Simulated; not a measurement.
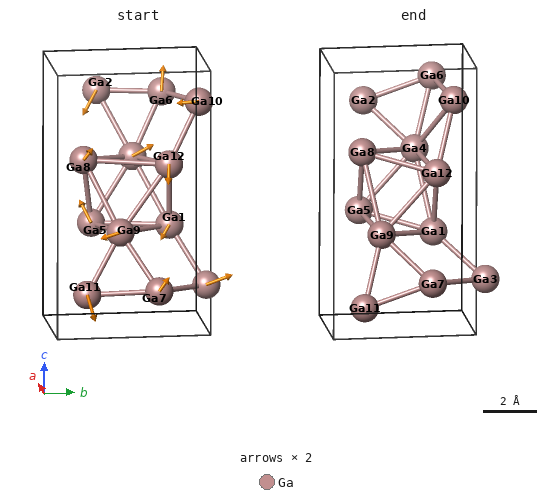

The structure of solid Ga (a generated structure, set up in P1) (coarse preliminary run) before (left) and after (right) a relaxation, at one scale. The orange arrows give the displacements (the part carried along by the change of the cell is left out), magnified 2 times.

The picture is a ball-and-stick view of the cell of the calculation, seen from a free direction.

These are results of DFT PBE, scalar-relativistic, plane waves, PAW, not measurements.

Input
```yaml
crystal:
  lattice:
    - [-0.009989372, -0.0059828621, 4.2311061321]
    - [5.8503860457, 0.0037979306, -0.0138407558]
    - [0.0065782088, 10.2558021628, -0.0143579106]
  atoms:
    - { symbol: Ga, position: [0.2594286395, 0.7547643774, 0.3990265228] }
    - { symbol: Ga, position: [0.2570346551, 0.2776752049, 0.9174889272] }
    - { symbol: Ga, position: [0.2288250735, -0.0068429868, 0.1702133356] }
    - { symbol: Ga, position: [0.2385936466, 0.5109977537, 0.6648106361] }
    - { symbol: Ga, position: [0.2698754598, 0.2445025277, 0.4140554812] }
    - { symbol: Ga, position: [0.2397269195, 0.7011206177, 0.9070775625] }
    - { symbol: Ga, position: [0.738435875, 0.7347039463, 0.1019256297] }
    - { symbol: Ga, position: [0.765216861, 0.2426171922, 0.6057796711] }
    - { symbol: Ga, position: [0.7449322269, 0.4815475769, 0.3285805879] }
    - { symbol: Ga, position: [0.7455767688, 0.9931051453, 0.8158301223] }
    - { symbol: Ga, position: [0.7703519766, 0.2676243459, 0.0933854772] }
    - { symbol: Ga, position: [0.7420018976, 0.7981842988, 0.5818260466] }
basis:
  ecutwfc: 420
kpoints:
  mp_grid: { grid: [6, 4, 2] }
hamiltonian:
  xc: pbe
scf:
  occupations: { method: gaussian, width: 0.2 }
  lower_state_search: "off"
output:
  forces: true
  stress: true
  eigenvalues: true
relax:
  adjacent_minimum: "off"
  f_tol: 0.025
  max_steps: 60
  cell: { stress_tol: 0.25 }
```

Launched with:
```bash
dft run input.yaml --threads 1 --pin off --max-ram 2560MiB --backend cpu --events-out ev --progress --plain --runs-dir out
```

### What changed between the two?

The run was cut off at its time limit before it had confirmed the relaxation, so the last structure need not be the relaxed one. After 4 geometry steps the energy has fallen by 46.7 meV per atom. The largest force component goes from 1.1 to 0.057 eV/Å. The pressure goes from −0.83 to −0.37 GPa. The largest moves relative to the cell, 0.55 Å, are those of Ga2 and Ga3. Ga2 goes roughly along [0 −1 −1]. The drawn cell changes as follows: a 4.231 → 4.233 Å (+0.1 %), b 5.850 → 5.447 Å (−6.9 %), c 10.256 → 10.355 Å (+1.0 %), α 89.9° → 89.6°, β 90.2° → 90.0°, γ 90.3° → 90.0°; the volume changes by −5.9 %. Some distances before and after: Ga3–Ga9 3.883 → 3.043 Å, Ga3–Ga9 (another image) 3.937 → 3.101 Å, Ga4–Ga10 3.859 → 3.045 Å, Ga4–Ga10 (another image) 3.846 → 3.107 Å. Bond angles that change, for instance: Ga5–Ga3–Ga11 84.8° → 114.5°, Ga3–Ga11–Ga9 92.8° → 64.5°, Ga3–Ga11–Ga7 129.5° → 102.0°. The space group stays P1 (No. 1).

Time and hardware: the PBE cell relaxation behind this (12 atoms in its input) was stopped at its time limit after 9.6 min of wall time on one thread of Arm Neoverse V1, with a peak memory of 0.72 GiB. The host was shared, and the program was a development build.
